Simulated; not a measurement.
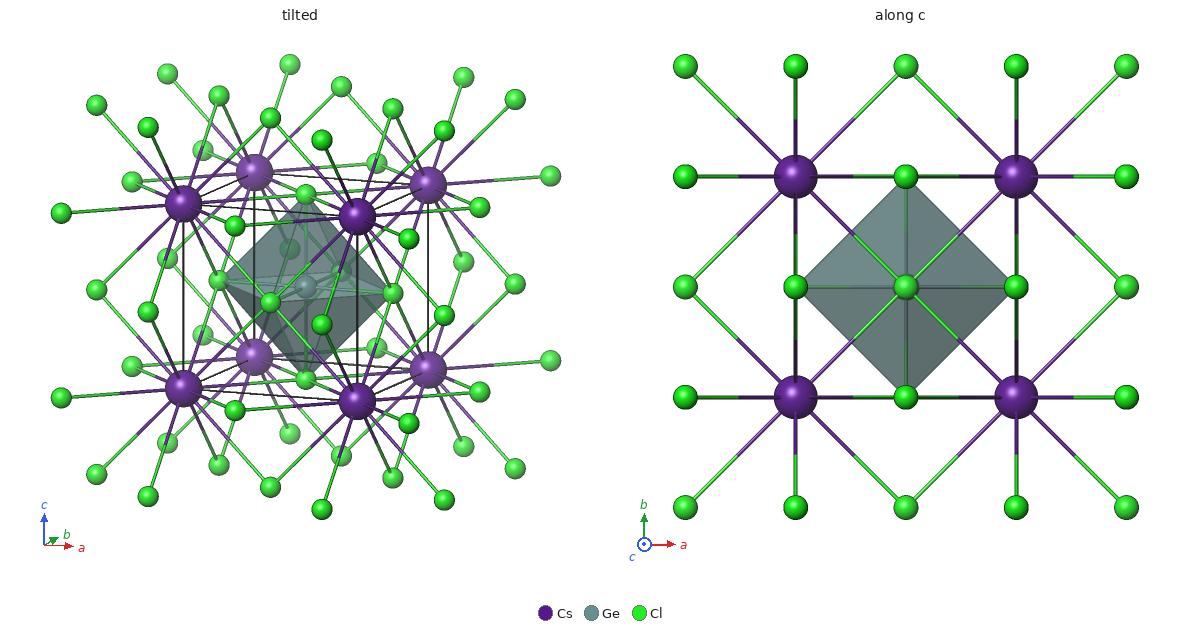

Polyhedral model, viewed slightly off an axis and along the c axis. The conventional unit cell is drawn as a box. A few atoms beyond the faces are included.

CsGeCl₃, cubic perovskite, space group Pm-3m (No. 221), a = 5.553 Å, b = 5.553 Å, c = 5.553 Å, α = 90.00°, β = 90.00°, γ = 90.00°. Starting structure: a structure type filled with these elements by a generator (whether the compound takes this form wasn't checked). The cell was then strained or its atoms displaced on purpose. A calculation with the program used it as input.

This one geometry was computed with an electronic-structure code (DFT, plane waves, PAW) at three levels of theory: r2SCAN, HSE06 and PBE. It was relaxed with r2SCAN and then strained.

Q: How does the band gap change with the level of theory?

A: PBE: a gap of 1.54 eV, direct; r2SCAN: a gap of 1.71 eV, direct; HSE06: a gap of 2.20 eV, direct.

Q: Collect the results in a table.

A:
| level | cutoff (eV) | k-mesh of the run's cell | gap (eV) | pressure (GPa) |
| --- | --- | --- | --- | --- |
| r2SCAN | 500 | 6×6×6 | 1.71 | -3.3 |
| HSE06 | 420 | 4×4×4 | 2.20 | -2.8 |
| PBE | 420 | 6×6×6 | 1.54 | -2.4 |

Gaps are taken on the k-mesh or band path of each run.

Wall times with 5 atoms in the input: PBE single point, 2.6 s; r2SCAN single point, 6.2 s; HSE06 single point, 92 s. They ran on 2 threads (processor not recorded). Launch command: `dft run input.yaml --threads 2 --pin off --max-ram 2211MiB --backend cpu --events-out ev --progress --plain --runs-dir out`. The times give a sense of scale, and aren't a controlled comparison. The program was a development build.
